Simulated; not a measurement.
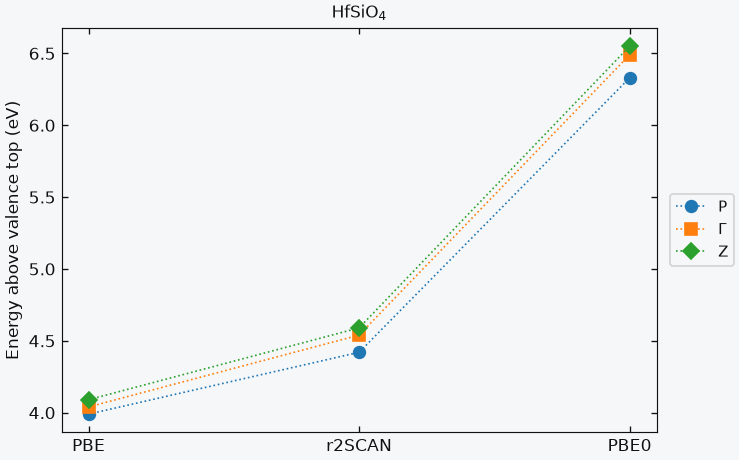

Lowest conduction level at each named k point, counted from the valence-band top at X, by several methods on one cell of HfSiO4, space group I-4m2 (No. 119), 6 atoms in the primitive cell, relaxed with r2SCAN; a = 3.718 Å, c = 9.761 Å (tetragonal axes). All runs are without spin-orbit coupling and carry no moments. In reduced coordinates of the cell that was run, P is (−0.25, 0.75, −0.25), Z is (0.5, 0.5, −0.5) and X is (−0.5, 0.5, 0). The cell is at 6 GPa in PBE.

| method | program | P (eV) | Γ (eV) | Z (eV) |
| --- | --- | --- | --- | --- |
| PBE | unnamed code | 3.99 | 4.04 | 4.09 |
| r2SCAN | unnamed code | 4.42 | 4.54 | 4.59 |
| PBE0 | unnamed code | 6.33 | 6.49 | 6.55 |

Question: One method is left out: HSE06. Predict its row. It was run as: HSE06, built-in PAW set, 6×6×6 k mesh, 420 eV cutoff, fixed occupations.

Answer: HSE06 screens off the long-range part of PBE0's exact exchange, so it lies between PBE and PBE0, here 0.77 eV under PBE0 at P. HSE06 gives 5.56 eV at P, 5.71 eV at Γ and 5.77 eV at Z, which is +1.57 eV from PBE at P.

Question: Does HSE06 shift these levels rigidly from PBE?

Answer: The shifts are +1.57 eV at P, +1.67 eV at Γ and +1.68 eV at Z, and at points that aren't plotted +1.58 eV (X), +1.66 eV (N), +1.67 eV (Σ) and +1.59 eV (Y): over the named points that both runs hold, a spread of 0.11 eV on a mean of 1.63 eV, so one shift describes them well.

Question: How do the methods rank at P?

Answer: From low to high: PBE 3.99, r2SCAN 4.42, HSE06 5.56, PBE0 6.33 eV.

Settings. PBE: built-in PAW set, 10×10×10 k mesh, 420 eV cutoff, Fermi-Dirac smearing of 0.02 eV. r2SCAN: built-in PAW set, 10×10×10 k mesh, 500 eV cutoff, fixed occupations. PBE0: built-in PAW set, 6×6×6 k mesh, 420 eV cutoff, fixed occupations.

Spin-orbit coupling is left out, which matters for Hf. The cell was built by a generator and needn't be a form met in nature. r2SCAN, HSE06 and PBE0: the PAW data sets were made with another functional. LDA, GGA and most meta-GGA functionals understate gaps. In reduced coordinates of the cell that was run, X is (−0.5, 0.5, 0), N is (0, 0.5, −0.5), Σ is (−0.286, 0.286, −0.286) and Y is (−0.5, 0.5, −0.073).

Wall-clock times with 6 atoms in the input: PBE band structure, 9.9 s; r2SCAN single point, 14 s; HSE06 single point, 2 min; PBE0 single point, 2.2 min. They ran on 4 threads of Arm Neoverse V2. Launch command: `dft run input.yaml --threads 4 --pin off --max-ram 6451MiB --backend cpu --events-out ev --progress --plain --runs-dir out`. The times give a sense of scale, and aren't a controlled comparison. The hosts were shared, so the times are rough. The program was a development build.
